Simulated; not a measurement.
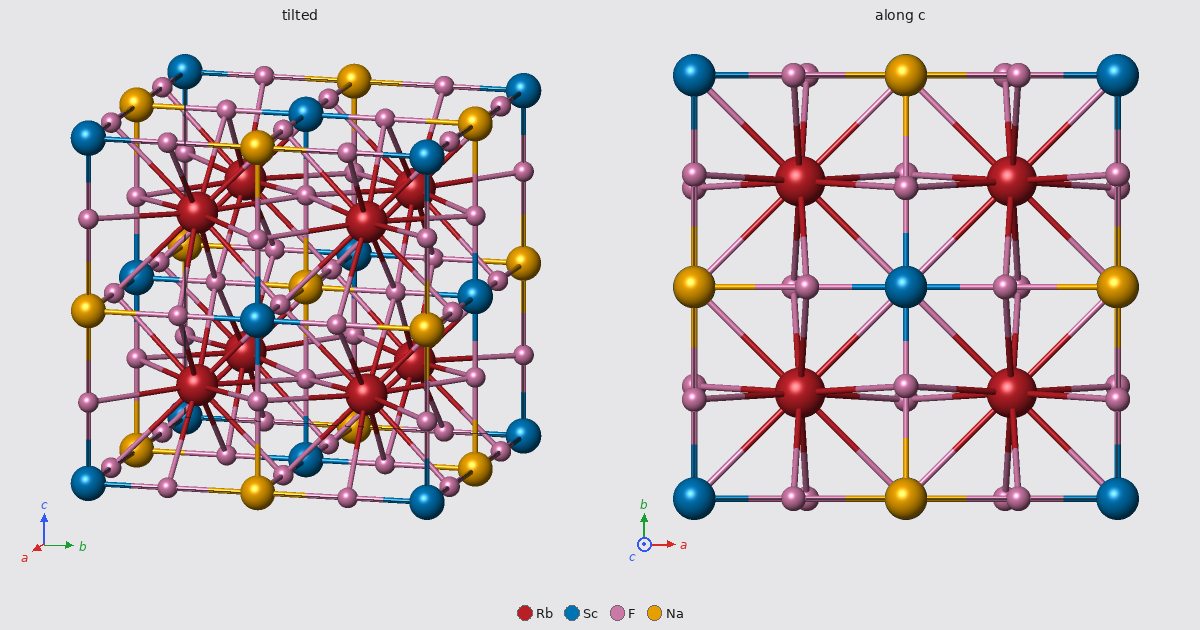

Structure drawing (ball-and-stick), viewed slightly off an axis and along the c axis. The frame is the conventional unit cell; atoms at its boundary are shown with their periodic copies. Cell: a = 8.57 Å, b = 8.57 Å, c = 8.57 Å, α = 90.00°, β = 90.00°, γ = 90.00°.

The geometry is that of a generated cell, made by putting these elements into a known structure type (the compound may or may not exist in this form), without relaxation. It went into a calculation with the program.

Explain the picture.

The solid is Rb2NaScF6. Symmetry: Fm-3m (No. 225), face-centred cubic lattice. Prototype: double perovskite (elpasolite, K₂NaAlF₆ type). Cell content 8 Rb, 4 Na, 4 Sc, 24 F; Z = 4. Around each Rb lie twelve F in a cuboctahedral arrangement at about 3.0 Å. Sc is linked to six F in an octahedral arrangement at about 2.0 Å. Each F is bonded to four Rb, one Sc and one Na in a distorted octahedral arrangement (about 3.0 Å to Rb, 2.0 Å to Sc, 2.3 Å to Na). Each Na atom is coordinated by six F in an octahedral arrangement at about 2.3 Å. With all bonds counted the structure is a three-dimensional framework. Leaving out the bonds to Na and Rb, what remains is separate ScF6 groups.

All computed values are from the program, DFT, PAW plane waves, PBEsol. Settings: plane-wave cutoff 420 eV, k-points about 0.25 Å⁻¹ apart, Fermi-Dirac smearing of 0.1 eV, no spin polarisation.

What does the calculation say: metal or gapped?

An insulator at this level, with a gap of 7.08 eV on the k-mesh.

Give the Bader charge of each element.

Rb +0.89 e; Na +0.89 e; Sc +2.14 e; F -0.80 e.

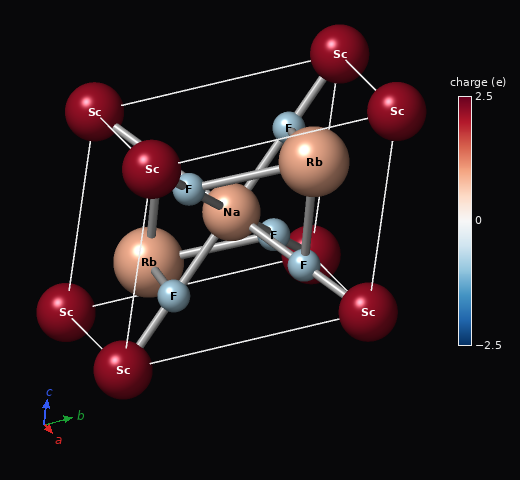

The atoms coloured by those charges. The run's cell of 10 atoms is drawn, so axes and origin can differ from the first picture.

Can this geometry be taken as optimised?

No. The largest force is 0.05 eV/Å, on F. The pressure is 0.2 GPa, so the cell would expand.

Timing: the run behind this (10 atoms in its input) took 70 s (wall time) on one thread (processor not recorded). The program was a development build.
